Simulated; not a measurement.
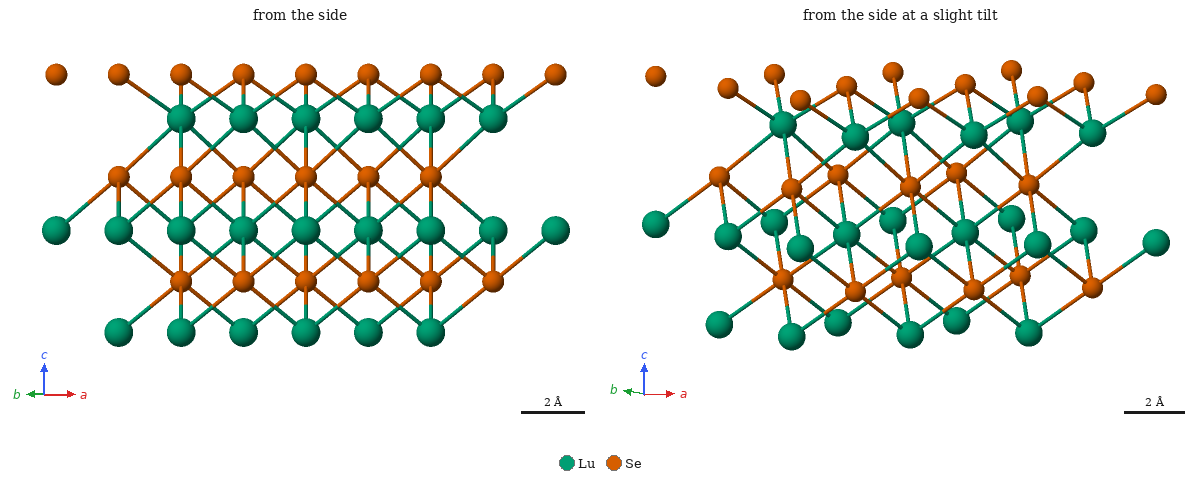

A ball-and-stick picture of a periodic slab, seen from the side and from the side at a slight tilt. The surface normal points up in side views; the vacuum is left out. 3×2 cells are drawn in the plane, with atoms at the edges repeated.

The cell holds 3 Lu, 3 Se. The slab was cut from bulk LuSe (Fm-3m).

Question: Which atoms form the outer planes?

Answer: The top face ends in Se, the bottom face in Lu. The faces differ, so the slab can carry a dipole.

Question: What height do the atoms span?

Answer: About 8 Å from the lowest to the highest atom.

Question: Give the sequence of planes from the top.

Answer: Six planes: Se / Lu / Se / Lu / Se / Lu.

Question: Index the surface.

Answer: (1 1 1).

Electronic-structure method: DFT PBE, scalar-relativistic, plane waves, PAW. Parameters: a 420 eV plane-wave basis, a 9×9×1 grid in reciprocal space, Gaussian smearing of 0.1 eV, no spin polarisation.

Question: How much energy takes an electron from the Fermi level to the vacuum on each side?

Answer: 4.73 eV at the top and 3.85 eV at the bottom.

Origin of the cell: a structure type filled with these elements by a generator (whether the compound takes this form wasn't checked); a slab was cut from it. The atoms were relaxed in a fixed cell with DFT PBE, scalar-relativistic, plane waves, PAW, but for three held in place.

Time and hardware: the PBE relaxation behind this (6 atoms in its input) took 39 s on 4 threads of Arm Neoverse V2, with a peak memory of 0.97 GiB. Launch command: `dft run input.yaml --threads 4 --pin off --max-ram 10240MiB --backend cpu --events-out ev --progress --plain --runs-dir out`. The host was shared, so the time is rough. The program was a development build.
